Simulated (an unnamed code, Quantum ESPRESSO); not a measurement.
# Thickness dependence of honeycomb AlN, part 6 of 7

Wanted: polarisability and band edges of honeycomb AlN, layer by layer.

Quantum ESPRESSO 7.5; plane-wave DFT, PBE, PseudoDojo norm-conserving pseudopotentials; geometry by the unnamed code with PAW datasets.

So far. Step 13 (Electrostatic potential, 2 layers): The slope in the vacuum is 0.100 eV/Å for an applied 0.10 V/Å, as it should be. Step 14 (Bands along a path, 2 layers: no field): Along this path the valence top lies between K and Γ and the conduction bottom at Γ.

### 16. Geometry from the unnamed code, 3 layers

Level of this step: plane-wave DFT, PBE-D3(BJ), unnamed-code PAW (unnamed code).

System of this step: honeycomb AlN, 3 layers, AA' stacking. The cell holds 6 atoms: 3 N and 3 Al. Cell: a = 3.130 Å, b = 3.130 Å, c = 23.600 Å, α = 90.0°, β = 90.0°, γ = 120.0°. It derives from AlN. Vacuum lies along c.

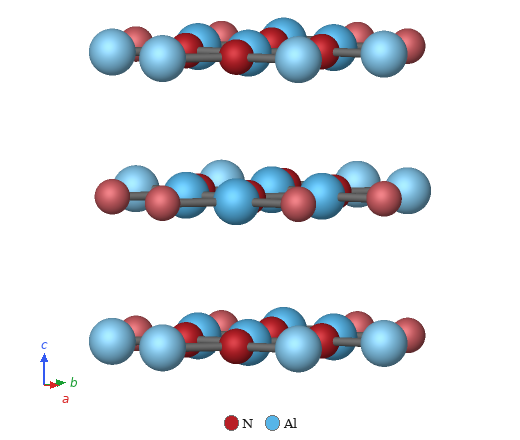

The cell of this step (nitrogen red, aluminium blue). 2×2×1 cells are drawn. Some periodic images of atoms are drawn too.

File input.yaml:

```yaml
crystal:
  lattice:
    - [3.13, 0.0, 0.0]
    - [-1.565, 2.7106595138, 0.0]
    - [0.0, 0.0, 23.6]
  atoms:
    - { symbol: "N", position: [0.6666666667, 0.3333333333, 0.3601694915] }
    - { symbol: Al, position: [0.3333333333, 0.6666666667, 0.3601694915] }
    - { symbol: "N", position: [0.3333333333, 0.6666666667, 0.5] }
    - { symbol: Al, position: [0.6666666667, 0.3333333333, 0.5] }
    - { symbol: "N", position: [0.6666666667, 0.3333333333, 0.6398305085] }
    - { symbol: Al, position: [0.3333333333, 0.6666666667, 0.6398305085] }
kpoints:
  mp_grid: { grid: [12, 12, 1] }
hamiltonian:
  xc: pbe
  dispersion: d3bj
scf:
  occupations: { method: fermi_dirac, width: 0.05 }
  convergence: { dr2_threshold: 1.0e-08 }
efield:
  axis: 3
  dipole_correction: true
  ramp_position: 0.97
  ramp_width: 0.04
relax:
  f_tol: 0.01
  cell: { fix: [c, alpha, beta] }
output:
  write_potential: true
  write_density: true
  volumetric_format: npy
```

Command:

```
$ dft run input.yaml --threads 4 --pin off --max-ram 8192MiB --backend cpu --events-out ev --progress --plain --runs-dir out
```

Numbers of over 12 decimals in the logs are rounded to 6 here.

The log of the run:

```text
[...]
Crystal: 6 atoms, lattice volume = 200.231 Å³
Basis set: ecut = 420 eV, 3883 PW (Γ), exchange–correlation on 48×48×320 points (8 copies of the dense FFT grid, shifted against one another)
Bands: 18, of which v1, the nominal top of the filled ones, is band 12 counted from 1 (11 counted from 0)
Symmetry: 6 space group operations
k-points: 19 of 144 (time reversal used)
[...]
SCF iter   1: F=—  HF=-2770.992231 eV  |F-HF|=—  |Δ(HF+E_count)|=         —  Δρ=1.38e-3  dr2=1.08e-2  ethr=1.77e-3  p=-0.000 e·Å  D=-5.15e-5 V/Å  ΔV_dip=0.00 eV  dr2_dipole=9.01e-8  V_vac-E_F(+/−)=3.77/3.77 eV  ⟨swp⟩=7.5  Hψ=2261  notcnv=0
[...]
SCF iter   9: F=-2770.993038 eV  HF=-2770.993038 eV  |F-HF|=7.26e-9  |Δ(HF+E_count)|=   4.71e-9  Δρ=1.16e-6  dr2=1.90e-9  ethr=4.17e-11  p=0.000 e·Å  D=3.06e-6 V/Å  ΔV_dip=-0.00 eV  dr2_dipole=6.22e-11  V_vac-E_F(+/−)=3.96/3.96 eV  ⟨swp⟩=6.4  Hψ=2044  notcnv=0
SCF 1 converged in 9 iterations: F = -2770.993038 eV  dr2 = 1.90e-9
[...]
relax step   1: F+E_penalty+E_count = -2770.99303776 eV  Δ(F+E_penalty+E_count) = +0.000e0 eV  max|allowed force component| = 4.283e-1 eV/Å  Δτ_max = 0.0000 Å  P = -0.781 GPa  Ω = 200.231 Å³  fix = [c, alpha, beta]  reactions: c -2.082 GPa  (9 SCF iters, accepted)
Crystal: 6 atoms, lattice volume = 200.138 Å³
[...]
SCF iter  10: F=-2771.146727 eV  HF=-2771.146727 eV  |F-HF|=5.99e-10  |Δ(HF+E_count)|=   3.53e-8  Δρ=1.03e-6  dr2=8.69e-10  ethr=4.17e-11  p=-0.000 e·Å  D=-2.70e-6 V/Å  ΔV_dip=0.00 eV  dr2_dipole=3.91e-13  V_vac-E_F(+/−)=4.21/4.21 eV  ⟨swp⟩=7.1  Hψ=2126  notcnv=0
SCF 2 converged in 10 iterations: F = -2771.146727 eV  dr2 = 8.69e-10
[...]
relax step   2: F+E_penalty+E_count = -2771.14672712 eV  Δ(F+E_penalty+E_count) = -1.537e-1 eV  max|allowed force component| = 3.198e-1 eV/Å  Δτ_max = 0.1946 Å  P = -0.677 GPa  Ω = 200.138 Å³  energy of the carried Pulay correction = +8.761e-5 eV  fix = [c, alpha, beta]  reactions: c -2.463 GPa  (10 SCF iters, accepted)
Crystal: 6 atoms, lattice volume = 200.205 Å³
[...]
SCF iter  10: F=-2771.311780 eV  HF=-2771.311780 eV  |F-HF|=3.84e-9  |Δ(HF+E_count)|=   1.71e-8  Δρ=1.37e-6  dr2=5.16e-9  ethr=4.17e-11  p=0.000 e·Å  D=4.91e-6 V/Å  ΔV_dip=-0.00 eV  dr2_dipole=1.62e-9  V_vac-E_F(+/−)=4.39/4.39 eV  ⟨swp⟩=7.0  Hψ=2178  notcnv=0
SCF 3 converged in 10 iterations: F = -2771.311780 eV  dr2 = 5.16e-9
[...]
relax step   3: F+E_penalty+E_count = -2771.31178026 eV  Δ(F+E_penalty+E_count) = -1.651e-1 eV  max|allowed force component| = 6.130e-1 eV/Å  Δτ_max = 0.1950 Å  P = -0.590 GPa  Ω = 200.205 Å³  energy of the carried Pulay correction = +2.427e-5 eV  fix = [c, alpha, beta]  reactions: c -2.888 GPa  (10 SCF iters, accepted)
[... from here on, the SCF cycles and remarks between the steps are left out ...]
relax step   4: F+E_penalty+E_count = -2771.50295921 eV  Δ(F+E_penalty+E_count) = -1.912e-1 eV  max|allowed force component| = 8.805e-1 eV/Å  Δτ_max = 0.1952 Å  P = -0.438 GPa  Ω = 200.399 Å³  energy of the carried Pulay correction = -1.588e-4 eV  fix = [c, alpha, beta]  reactions: c -3.278 GPa  (10 SCF iters, accepted)
relax step   5: F+E_penalty+E_count = -2771.72668391 eV  Δ(F+E_penalty+E_count) = -2.237e-1 eV  max|allowed force component| = 1.150e0 eV/Å  Δτ_max = 0.2000 Å  P = -0.235 GPa  Ω = 201.005 Å³  energy of the carried Pulay correction = -7.304e-4 eV  fix = [c, alpha, beta]  reactions: c -3.499 GPa  (10 SCF iters, accepted)
relax step   6: F+E_penalty+E_count = -2771.96296442 eV  Δ(F+E_penalty+E_count) = -2.363e-1 eV  max|allowed force component| = 1.365e0 eV/Å  Δτ_max = 0.1957 Å  P = +0.286 GPa  Ω = 201.829 Å³  energy of the carried Pulay correction = -1.506e-3 eV  fix = [c, alpha, beta]  reactions: c -3.157 GPa  (10 SCF iters, accepted)
relax step   7: F+E_penalty+E_count = -2772.31131124 eV  Δ(F+E_penalty+E_count) = -3.483e-1 eV  max|allowed force component| = 8.333e-1 eV/Å  Δτ_max = 0.1946 Å  P = +0.060 GPa  Ω = 206.010 Å³  energy of the carried Pulay correction = -5.389e-3 eV  fix = [c, alpha, beta]  reactions: c -2.035 GPa  (11 SCF iters, accepted)
relax step   8: F+E_penalty+E_count = -2772.44887007 eV  Δ(F+E_penalty+E_count) = -1.376e-1 eV  max|allowed force component| = 1.593e-1 eV/Å  Δτ_max = 0.1947 Å  P = +0.632 GPa  Ω = 210.046 Å³  energy of the carried Pulay correction = -9.063e-3 eV  fix = [c, alpha, beta]  reactions: c +0.404 GPa  (11 SCF iters, accepted)
relax step   9: F+E_penalty+E_count = -2772.44729249 eV  Δ(F+E_penalty+E_count) = +1.578e-3 eV  max|allowed force component| = 7.367e-2 eV/Å  Δτ_max = 0.0086 Å  P = -0.384 GPa  Ω = 213.069 Å³  energy of the carried Pulay correction = -1.177e-2 eV  fix = [c, alpha, beta]  reactions: c +0.093 GPa  (8 SCF iters, accepted)
relax step  10: F+E_penalty+E_count = -2772.40757977 eV  Δ(F+E_penalty+E_count) = +3.971e-2 eV  max|allowed force component| = 6.529e-1 eV/Å  Δτ_max = 0.0934 Å  P = -0.929 GPa  Ω = 211.898 Å³  energy of the carried Pulay correction = -1.073e-2 eV  fix = [c, alpha, beta]  (9 SCF iters, rejected (line search))
relax step  11: F+E_penalty+E_count = -2772.45254323 eV  Δ(F+E_penalty+E_count) = -5.251e-3 eV  max|allowed force component| = 3.599e-2 eV/Å  Δτ_max = 0.0235 Å  P = +0.199 GPa  Ω = 210.353 Å³  energy of the carried Pulay correction = -9.339e-3 eV  fix = [c, alpha, beta]  reactions: c -0.129 GPa  (9 SCF iters, accepted)
relax step  12: F+E_penalty+E_count = -2772.45308260 eV  Δ(F+E_penalty+E_count) = -5.394e-4 eV  max|allowed force component| = 1.571e-3 eV/Å  Δτ_max = 0.0097 Å  P = -0.012 GPa  Ω = 211.323 Å³  energy of the carried Pulay correction = -1.021e-2 eV  fix = [c, alpha, beta]  reactions: c -0.046 GPa  (8 SCF iters, accepted)
relax step  13: F+E_penalty+E_count = -2772.46769658 eV  Δ(F+E_penalty+E_count) = -1.461e-2 eV  max|allowed force component| = 1.059e-3 eV/Å  Δτ_max = 0.0000 Å  P = +0.091 GPa  Ω = 211.323 Å³  fix = [c, alpha, beta]  reactions: c -0.007 GPa  stress off target by 1.40e-1 GPa on what of the cell is left free  SCF on the basis re-selected at this cell (its energy is not comparable with the rows above)  (6 SCF iters)
relax step  14: F+E_penalty+E_count = -2772.46754619 eV  Δ(F+E_penalty+E_count) = +1.504e-4 eV  max|allowed force component| = 2.131e-4 eV/Å  Δτ_max = 0.0018 Å  P = +0.003 GPa  Ω = 211.665 Å³  energy of the carried Pulay correction = -3.071e-4 eV  fix = [c, alpha, beta]  reactions: c -0.004 GPa  (7 SCF iters, accepted)
[...]
SCF iter   6: F=-2772.467784 eV  HF=-2772.467784 eV  |F-HF|=8.58e-10  |Δ(HF+E_count)|=   6.97e-9  Δρ=2.65e-7  dr2=7.01e-10  ethr=1.59e-11  p=0.000 e·Å  D=1.17e-5 V/Å  ΔV_dip=-0.00 eV  dr2_dipole=1.98e-10  V_vac-E_F(+/−)=3.63/3.63 eV  ⟨swp⟩=8.2  Hψ=2497  notcnv=0
SCF 15 converged in 6 iterations: F = -2772.467784 eV  dr2 = 7.01e-10
relax step  15: F+E_penalty+E_count = -2772.46778392 eV  Δ(F+E_penalty+E_count) = -2.377e-4 eV  max|allowed force component| = 3.189e-4 eV/Å  Δτ_max = 0.0000 Å  P = +0.003 GPa  Ω = 211.665 Å³  fix = [c, alpha, beta]  reactions: c -0.004 GPa  stress off target by 7.24e-3 GPa on what of the cell is left free  SCF on the basis re-selected at this cell (its energy is not comparable with the rows above)  (6 SCF iters)
[...]
SCF converged after 6 iterations
[...]
Free energy (F): -2772.467784 eV
[...]
Internal energy: -2772.467784 eV  (E = F + TS)
E sigma→0 (E₀):  -2772.467784 eV
Fermi energy:    0.185501 eV
Dipole field:    D = -0.000007 V/Å  (p = -0.000008 e·Å, saw-weighted, corrected)
Work function:   Φ+ = 3.6324 eV   Φ− = 3.6323 eV
[...]
--- Forces (eV/Å), atoms counted from 1 ---
  atom   1  N      0.00000000     0.00000000    -0.00001852
  atom   2  Al     0.00000000    -0.00000000     0.00009773
  atom   3  N      0.00000000     0.00000000     0.00012150
  atom   4  Al     0.00000000     0.00000000    -0.00010325
  atom   5  N      0.00000000     0.00000000     0.00024002
  atom   6  Al    -0.00000000    -0.00000000    -0.00031524
  max |Σ_I F_I| component: 2.22e-5 eV/Å
--- Stress (GPa, compression-positive) ---
        0.007242       0.000000       0.000000
        0.000000       0.007242       0.000000
        0.000000       0.000000      -0.004291
  P = ⅓ Tr σ = 0.0034 GPa (0.034 kbar)
--- Band table (eV; the first three rows and the last of 19) ---
  k-point 0: bands = [... 8 lower, -2.7790, -2.5254, -2.5254, -2.1733, 1.8933, 2.7676, 3.6721, 4.1852, ... 2 higher]
  k-point 1: bands = [... 8 lower, -2.8522, -2.8378, -2.5307, -1.8929, 2.1821, 2.8342, 3.8298, 4.3199, ... 2 higher]
  k-point 2: bands = [... 8 lower, -3.1078, -2.9916, -2.5626, -1.7014, 2.7898, 3.0261, 4.2554, 4.6281, ... 2 higher]
  k-point 18: bands = [... 8 lower, -4.3504, -3.1801, -3.0639, -1.7069, 4.8364, 5.0446, 5.3422, 5.6724, ... 2 higher]
--- Relaxed structure (13 steps of the walk, 12 accepted, 2 SCFs on fresh bases) ---
[...]
cell:  # Å, volume = 211.6648 Å³
    - [3.218125, 0, 0]
    - [-1.609063, 2.786978, 0]
    - [0, 0, 23.6]
  atoms:
    - { symbol: N, position: [0.666667, 0.333333, 0.408067] }
    - { symbol: Al, position: [0.333333, 0.666667, 0.412080] }
    - { symbol: N, position: [0.333333, 0.666667, 0.500000] }
    - { symbol: Al, position: [0.666667, 0.333333, 0.500000] }
    - { symbol: N, position: [0.666667, 0.333333, 0.591933] }
    - { symbol: Al, position: [0.333333, 0.666667, 0.587920] }
```

Wall time 28 s (4 threads of Arm Neoverse V1, shared host); peak memory 0.46 GiB; 1.8 min of CPU time.

Relaxation path:

```tsv
step	energy less that of the first step (eV)	largest force component (eV/Å)	pressure (GPa)	volume (Å³)
1	0.0000	0.4283	-0.78	200.23
2	-0.1537	0.3198	-0.68	200.14
3	-0.3187	0.6130	-0.59	200.21
4	-0.5099	0.8805	-0.44	200.40
5	-0.7336	1.1495	-0.23	201.00
6	-0.9699	1.3646	0.29	201.83
7	-1.3183	0.8333	0.06	206.01
8	-1.4558	0.1593	0.63	210.05
9	-1.4543	0.0737	-0.38	213.07
10	-1.4145	0.6529	-0.93	211.90
11	-1.4595	0.0360	0.20	210.35
12	-1.4600	0.0016	-0.01	211.32
13*	-1.4747	0.0011	0.09	211.32
14	-1.4745	0.0002	0.00	211.66
15*	-1.4747	0.0003	0.00	211.66
```

Relaxation steps marked * repeat the geometry before them on a plane-wave basis chosen anew for their cell, so energy and pressure can jump there. Relaxation step 10 was tried and not accepted.

Forces are held to the 6 operations that the run works with; a distortion that breaks them can't arise in this run.

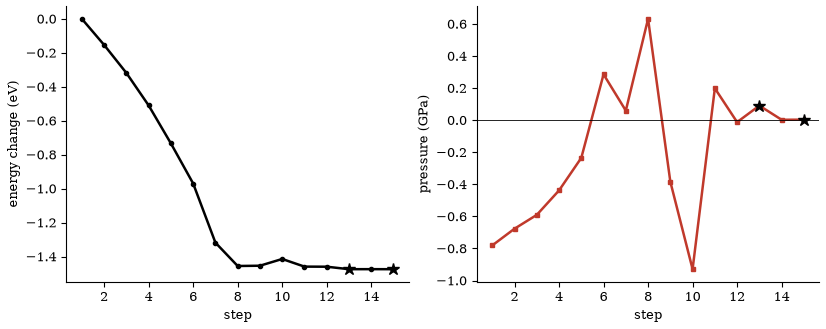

Energy and pressure along the relaxation. Stars mark steps on a basis chosen anew.

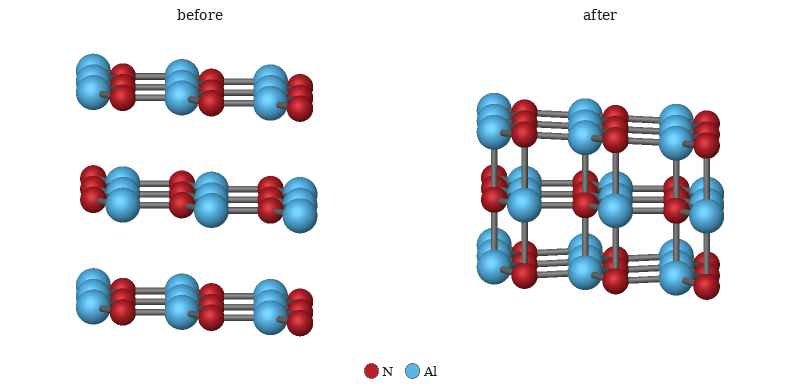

Before and after, at one scale.

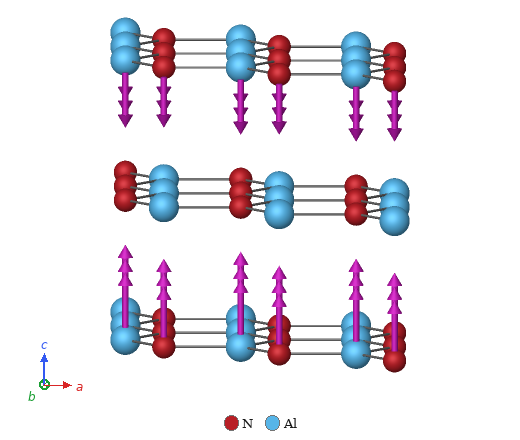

Displacements in the relaxation, scaled, measured against the changing cell; the longest in the cell stands for 1.23 Å. 3×3×1 cells are drawn.

```tsv
cell as run	before	after	change
a (Å)	3.130	3.218	+2.8 %
b (Å)	3.130	3.218	+2.8 %
```

The atoms that moved most (Å, along periodic axes as changes of fractional coordinates times the final cell, across vacuum about the mean position):

```tsv
atom	dx	dy	dz	length
Al2	0.000	0.000	1.225	1.225
Al6	0.000	0.000	-1.225	1.225
N5	0.000	0.000	-1.130	1.130
N1	0.000	0.000	1.130	1.130
```

The relaxed structure:

```xyz
6
Lattice="3.2181 0.0000 0.0000 -1.6091 2.7870 0.0000 0.0000 0.0000 23.6000" Properties=species:S:1:pos:R:3
N     1.6091    0.9290    9.6304
Al    0.0000    1.8580    9.7251
N     0.0000    1.8580   11.8000
Al    1.6091    0.9290   11.8000
N     1.6091    0.9290   13.9696
Al    0.0000    1.8580   13.8749
```

Numbers from this step:

* free energy: -2772.4678 eV
* Fermi energy: 0.1855 eV
* gap by band count: 3.573 eV
* dipole along the normal: -7.88e-6 e·Å
* vacuum level at the upper face over a Fermi level inside the gap: 3.632 eV
* vacuum level at the lower face over a Fermi level inside the gap: 3.632 eV

### 17. Self-consistent run, 3 layers: no field

Level of this step: plane-wave DFT, PBE, PseudoDojo norm-conserving pseudopotentials (Quantum ESPRESSO 7.5).

File n3.f0.in:

```
&control
  prefix = 'n3.f0'
  outdir = './out'
  pseudo_dir = './pseudo'
  calculation = 'scf'
  tprnfor = .true.
  tefield = .true.
  dipfield = .true.
/
&system
  ibrav = 0
  nat = 6
  ntyp = 2
  ecutwfc = 72
  ecutrho = 288
  occupations = 'smearing'
  smearing = 'fd'
  degauss = 0.004
  edir = 3
  emaxpos = 0.97
  eopreg = 0.04
  eamp = 0.0
  nbnd = 16
/
&electrons
  conv_thr = 1e-09
  mixing_beta = 0.4
  electron_maxstep = 120
  mixing_mode = 'plain'
/
ATOMIC_SPECIES
  N   14.0070  N.dojo-sr-pbe-0.4.1-standard.upf
  Al  26.9815  Al.dojo-sr-pbe-0.4.1-standard.upf
CELL_PARAMETERS angstrom
  3.21812547689387 -0.00000000000000 0.00000000000000
  -1.60906273844693 2.78697841555600 0.00000000000000
  0.00000000000000 0.00000000000000 23.60000000000000
ATOMIC_POSITIONS crystal
  N   0.666666666667 0.333333333333 0.408067035903
  Al  0.333333333333 0.666666666667 0.412079955544
  N   0.333333333333 0.666666666667 0.499999967495
  Al  0.666666666667 0.333333333333 0.500000084749
  N   0.666666666667 0.333333333333 0.591932623358
  Al  0.333333333333 0.666666666667 0.587920332952
K_POINTS automatic
  12 12 1 0 0 0
```

Command:

```
$ OMP_NUM_THREADS=1 mpirun -n 4 pw.x -nk 4 -in n3.f0.in > n3.f0.out
```

The log of the run:

```text
[banner, memory and clock lines left out]
Program PWSCF v.7.5 starts
[...]
number of electrons       =        24.00
     number of Kohn-Sham states=           16
     kinetic-energy cutoff     =      72.0000  Ry
     charge density cutoff     =     288.0000  Ry
[...]
number of k points=    74  Fermi-Dirac smearing, width (Ry)=  0.0040
[...]
Dense  grid:   118129 G-vectors     FFT dimensions: (  36,  36, 243)
[...]
negative rho (up, down):  9.223E-05 0.000E+00
[...]
Starting wfcs are   24 randomized atomic wfcs
[...]
negative rho (up, down):  3.759E-05 0.000E+00
[...]
estimated scf accuracy    <       2.05351584 Ry
[...]
negative rho (up, down):  2.092E-05 0.000E+00
[...]
estimated scf accuracy    <       0.06073274 Ry
[...]
negative rho (up, down):  6.089E-07 0.000E+00
[...]
estimated scf accuracy    <       0.02110201 Ry
[...]
negative rho (up, down):  1.081E-07 0.000E+00
[...]
estimated scf accuracy    <       0.00281149 Ry
[...]
negative rho (up, down):  3.554E-08 0.000E+00
[...]
estimated scf accuracy    <       0.00039837 Ry
[...]
estimated scf accuracy    <       0.00001893 Ry
[...]
estimated scf accuracy    <       0.00003626 Ry
[...]
estimated scf accuracy    <       0.00000215 Ry
[...]
estimated scf accuracy    <       0.00000799 Ry
[...]
estimated scf accuracy    <       0.00000063 Ry
[...]
estimated scf accuracy    <       0.00000003 Ry
[...]
estimated scf accuracy    <       0.00000003 Ry
[...]
Total length         42.8136 bohr
[...]
estimated scf accuracy    <          4.9E-09 Ry
[...]
Computed dipole along edir(3) :
        Dipole                0.0000 Ry au,          0.0001 Debye
        Dipole field          0.0000 Ry au,
        Potential amp.       -0.0000 Ry
        Total length         42.8136 bohr
[...]
the Fermi energy is     0.5653 ev
!    total energy              =     -76.65526042 Ry
     estimated scf accuracy    <          9.5E-10 Ry
     smearing contrib. (-TS)   =      -0.00000000 Ry
     internal energy E=F+TS    =     -76.65526042 Ry
[...]
one-electron contribution =    -910.92089291 Ry
     hartree contribution      =     462.98880429 Ry
     xc contribution           =     -25.43096266 Ry
     ewald contribution        =     396.70779087 Ry
     electric field correction =       0.00000000 Ry
     convergence has been achieved in  14 iterations
[...]
Total force =     0.004606     Total SCF correction =     0.000034
[...]
```

Numbers from this step:

```
free energy                          : -1042.9479 eV
Fermi energy                         : 0.5653 eV
dipole along the normal              : 2.08e-5 e·Å
valence top, on the run's zero       : -1.688 eV
conduction bottom, on the run's zero : 1.896 eV
gap by band count                    : 3.584 eV
```

### 18. Potential by pp.x, 3 layers

File n3.f0.pot.in:

```
&inputpp
  prefix = 'n3.f0'
  outdir = './out'
  filplot = 'n3.f0.pot.dat'
  plot_num = 11
/
```

Command:

```
$ OMP_NUM_THREADS=1 mpirun -n 4 pp.x -in n3.f0.pot.in > n3.f0.pot.out
```

Numbers from this step:

| Quantity | Value |
| --- | --- |
| slope of the potential above | 2.22e-5 eV/Å |
| upper vacuum line continued to the top atoms, over the valence top | 5.503 eV |
| slope of the potential below | -1.87e-5 eV/Å |
| lower vacuum line continued to the bottom atoms, over the valence top | 5.503 eV |
| vacuum level at the upper face over the valence top of the mesh | 5.503 eV |
| vacuum level at the lower face over the valence top of the mesh | 5.503 eV |

### 19. SCF with pw.x, 3 layers: field 0.1 V/Å

n3.f1.in, as its differences from the input of step 17:

```diff
@@ -1,3 +1,3 @@
 &control
-  prefix = 'n3.f0'
+  prefix = 'n3.f1'
   outdir = './out'
@@ -21,3 +21,3 @@
   eopreg = 0.04
-  eamp = 0.0
+  eamp = 0.00194469
   nbnd = 16
@@ -29,2 +29,3 @@
   mixing_mode = 'plain'
+  startingpot = 'file'
 /
```

Command:

```
$ cp -r out/n3.f0.save out/n3.f1.save
$ OMP_NUM_THREADS=1 mpirun -n 4 pw.x -nk 4 -in n3.f1.in > n3.f1.out
```

The log of the run:

```text
[banner, memory and clock lines left out]
Program PWSCF v.7.5 starts
[...]
number of electrons       =        24.00
     number of Kohn-Sham states=           16
     kinetic-energy cutoff     =      72.0000  Ry
     charge density cutoff     =     288.0000  Ry
[...]
number of k points=    74  Fermi-Dirac smearing, width (Ry)=  0.0040
[...]
Dense  grid:   118129 G-vectors     FFT dimensions: (  36,  36, 243)
     The initial density is read from file :
[...]
Starting wfcs are   24 randomized atomic wfcs
[...]
estimated scf accuracy    <       0.00179657 Ry
[...]
estimated scf accuracy    <       0.00128158 Ry
[...]
estimated scf accuracy    <       0.00001203 Ry
[...]
estimated scf accuracy    <       0.00000921 Ry
[...]
estimated scf accuracy    <       0.00000034 Ry
[...]
estimated scf accuracy    <       0.00000169 Ry
[...]
estimated scf accuracy    <       0.00000020 Ry
[...]
estimated scf accuracy    <       0.00000002 Ry
[...]
estimated scf accuracy    <          6.9E-09 Ry
[...]
Computed dipole along edir(3) :
        Dipole                0.0567 Ry au,          0.1442 Debye
        Dipole field          0.0005 Ry au,
        E field amplitude [Ha a.u.]:  1.9447E-03
        Potential amp.        0.1238 Ry
        Total length         42.8136 bohr
[...]
the Fermi energy is     0.4965 ev
!    total energy              =     -76.65537064 Ry
     estimated scf accuracy    <          3.4E-10 Ry
     smearing contrib. (-TS)   =      -0.00000000 Ry
     internal energy E=F+TS    =     -76.65537064 Ry
[...]
one-electron contribution =    -910.91977509 Ry
     hartree contribution      =     462.98775699 Ry
     xc contribution           =     -25.43095110 Ry
     ewald contribution        =     396.70779087 Ry
     electric field correction =      -0.00019231 Ry
     convergence has been achieved in  10 iterations
[...]
Total force =     0.006825     Total SCF correction =     0.000049
[...]
```

Numbers from this step:

```
free energy                          : -1042.9494 eV
Fermi energy                         : 0.4965 eV
dipole along the normal              : 0.03002 e·Å
valence top, on the run's zero       : -1.671 eV
conduction bottom, on the run's zero : 1.900 eV
gap by band count                    : 3.571 eV
```

### 20. Potential by pp.x, 3 layers

File n3.f1.pot.in:

```
&inputpp
  prefix = 'n3.f1'
  outdir = './out'
  filplot = 'n3.f1.pot.dat'
  plot_num = 11
/
```

Command:

```
$ OMP_NUM_THREADS=1 mpirun -n 4 pp.x -in n3.f1.pot.in > n3.f1.pot.out
```

This step gave:

```
slope of the potential above                                          : 0.1000 eV/Å
upper vacuum line continued to the top atoms, over the valence top    : 5.418 eV
slope of the potential below                                          : 0.09998 eV/Å
lower vacuum line continued to the bottom atoms, over the valence top : 5.589 eV
```

The slope in the vacuum is 0.100 eV/Å for an applied 0.10 V/Å, as it should be.

(Part 6 of 7 ends here.)

[Logs are printed without paths, hosts, clocks, repeated set-up lines and the standing remarks that a program may print on its own settings, such as how far it seeks lower states.]

[Hosts, paths, dates, database ids (printed as entryN), source tags and the programs' standing remarks are cut or masked in the printed files.]

[Maps of the electrostatic potential energy from the unnamed code leave out the sawtooth potential of an applied field or a dipole correction, so their vacuum need not be flat; planar profiles and work functions include it.]
